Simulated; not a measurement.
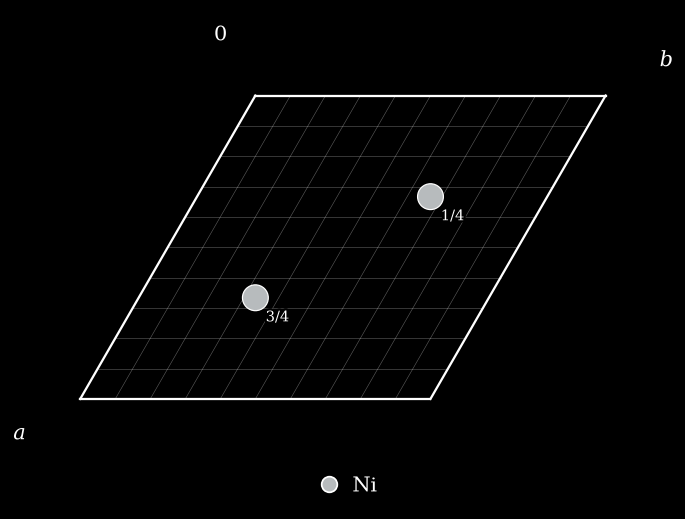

Plan of a unit cell projected along c (a down the page, b across); the numbers are heights as fractions of c, and atoms on the cell's edges are repeated. The grid marks tenths of a and b. Source: the input geometry of an electronic-structure calculation (not necessarily at equilibrium); the starting structure was generated, so it need not be a known form of this composition. Symmetry computed with spglib at a tolerance of 0.002 Å; standard conventional cell.

a = 2.417 Å, b = 2.417 Å, c = 3.973 Å, α = 90.00°, β = 90.00°, γ = 120.00°.

> What does the cell contain?

2 Ni: Ni, Z = 2.

> Give the fractional coordinates of all atoms, to two places.

```json
{"atom": "Ni", "x": "0.33", "y": "0.67", "z": "0.25"}
{"atom": "Ni", "x": "0.67", "y": "0.33", "z": "0.75"}
```

Timing: the run behind this (2 atoms in its input) took 7.6 s (wall time) on 2 threads (processor not recorded). The program was a development build.
